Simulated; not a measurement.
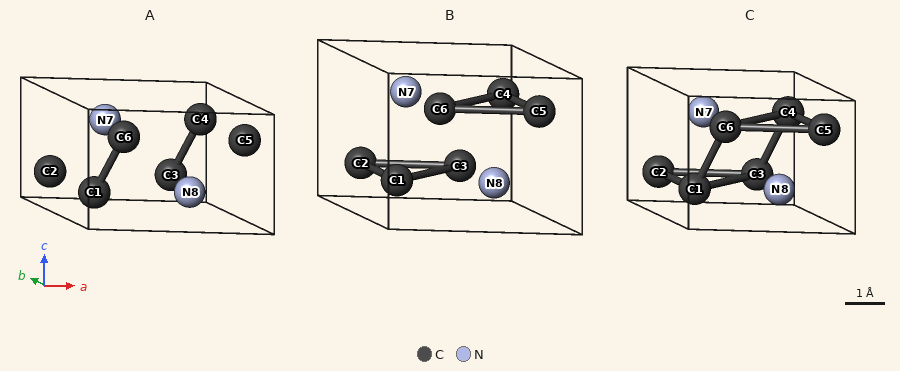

3 geometries from one relaxation of a crystal of C3N (a generated structure, set up in P6_3/mmc) (coarse preliminary run), in shuffled order. A ball-and-stick model of the cell of the calculation, seen slightly off an axis.

Method: DFT PBE, scalar-relativistic, plane waves, PAW. Settings: plane-wave cutoff 420 eV; k-point mesh 6 × 6 × 4; occupations gaussian; smearing width 0.1 eV; no spin polarisation; cell and atoms relaxed; force threshold 0.04 eV/Å; at most 70 steps.

### Order the frames from highest to lowest energy.

B, C, A. They are steps 0, 3, 10, at +6.898 eV per cell of the calculation, +1.095 eV per cell of the calculation relative to the last. After 8 accepted moves (10 points after the start) the energy has fallen by 6.898 eV per cell of the calculation. The largest force component goes from 0.32 to 0.014 eV/Å. The pressure goes from −30.19 to −0.08 GPa. The line search rejected the trial step at point 4 of the run, counted from 0. The SCF was repeated once at an unchanged geometry on a basis and grid sized afresh for the cell, which shifted the energy by 25.0 meV per cell of the calculation at most. The largest moves relative to the cell, 0.39 Å, are those of C1, C2, C3, C4, C5 and C6. C6 goes along [−2 −1 0]. N stays in place. The volume changes by −29.5 %, with a = b 5.036 → 4.821 Å (−4.3 %), c 4.069 → 3.129 Å (−23.1 %). Among the contacts that change: C1–C2 2.460 → 1.683 Å, C1–C5 2.481 → 1.842 Å, C1–C2 (another image) 2.577 → 3.138 Å. New near contacts form, among them: C1–C5 (2.48 → 1.84 Å), C1–C6 (2.48 → 1.84 Å), C2–C4 (2.48 → 1.84 Å), C2–C6 (2.48 → 1.84 Å). The space group stays P6_3/mmc (No. 194). Cost: 34 s on 1 thread of Arm Neoverse V1, on a shared host, peak memory 0.35 GiB.

Limits of the set-up: the k-point mesh may be coarse for a cell with partly filled bands; without a dispersion correction the spacing of layers or molecules that only dispersion holds together is unreliable.
